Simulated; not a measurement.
PtS2

```
Pt S
1.0
     3.47777    0.00000    0.00000
    -1.73889    3.01184    0.00000
     0.00000    0.00000   15.30674
Pt S
3 6
Direct
  0.66667 0.33333 0.33055
  0.33333 0.66667 0.66388
  0.00000 0.00000 0.99722
  0.33333 0.66667 0.09190
  0.00000 0.00000 0.42523
  0.66667 0.33333 0.75857
  0.00000 0.00000 0.24355
  0.66667 0.33333 0.57688
  0.33333 0.66667 0.91022
```

Space group R3m; a cell that goes back to a database of computed crystals (as listed there, or changed since), not necessarily the ambient phase; started from the MoS2-160 prototype, which need not be the ambient phase.

Level of theory: DFT, r2SCAN+rVV10, plane waves, PAW.

Core electrons are frozen (PAW), and the valence fields are smoothed inside the atomic spheres.

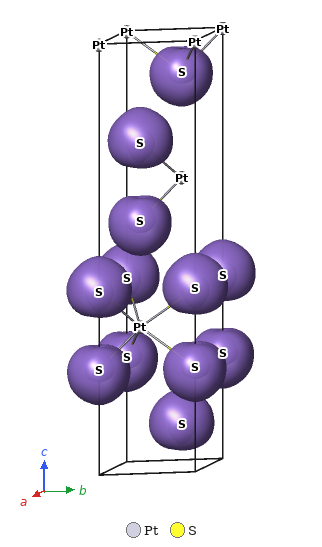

Figure 1. Isosurface of the ELF at 0.65 (purple), seen slightly off an axis. Only the valence region is drawn (cores and ρ < 0.01 e/Å³ removed). Sticks mark near contacts.

### Where are the electrons localised?

At this value the surface marks out six regions wrapped around S (the valence shell of each), counted in one cell of 9 atoms. Regions shared between cells count once.


Pt–S (2.41 Å): the ELF peaks at about 0.85 in the valence shell of S, 0.8 Å from its nucleus, and is about 0.40 at the midpoint. Pt–S (2.48 Å): the ELF peaks at about 0.85 in the valence shell of S, 0.8 Å from its nucleus, and is about 0.40 at the midpoint.

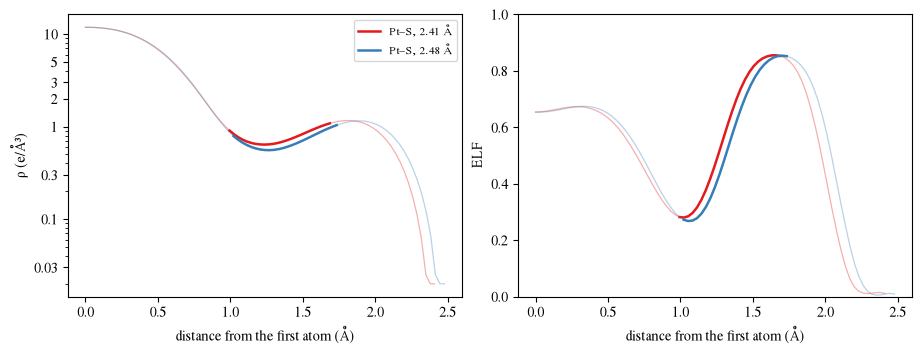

Figure 2. Valence charge density (pseudo) and ELF along straight lines between neighbouring atoms. Thin, pale parts lie inside the atomic spheres.

### What can be read from the curves?

Pt–S (2.41 Å): ρ is about 0.64 e/Å³ halfway; the ELF peaks at about 0.85 in the valence shell of S, 0.8 Å from its nucleus, and is about 0.40 at the midpoint.
Pt–S (2.48 Å): ρ at the midpoint is about 0.56 e/Å³; the ELF peaks at about 0.85 in the valence shell of S, 0.8 Å from its nucleus, and is about 0.40 at the midpoint.

Run time: the r2SCAN+rVV10 relaxation behind this (3 atoms in its input) took 2.8 min (wall time) on 2 threads of Intel Xeon at 2.5 GHz (Skylake/Cascade Lake), with a peak memory of 0.64 GiB. Command: `dft run input.yaml --threads 2 --pin off --max-ram 2211MiB --backend cpu --events-out ev --progress --plain --runs-dir out`. The host was shared, and the program was a development build.
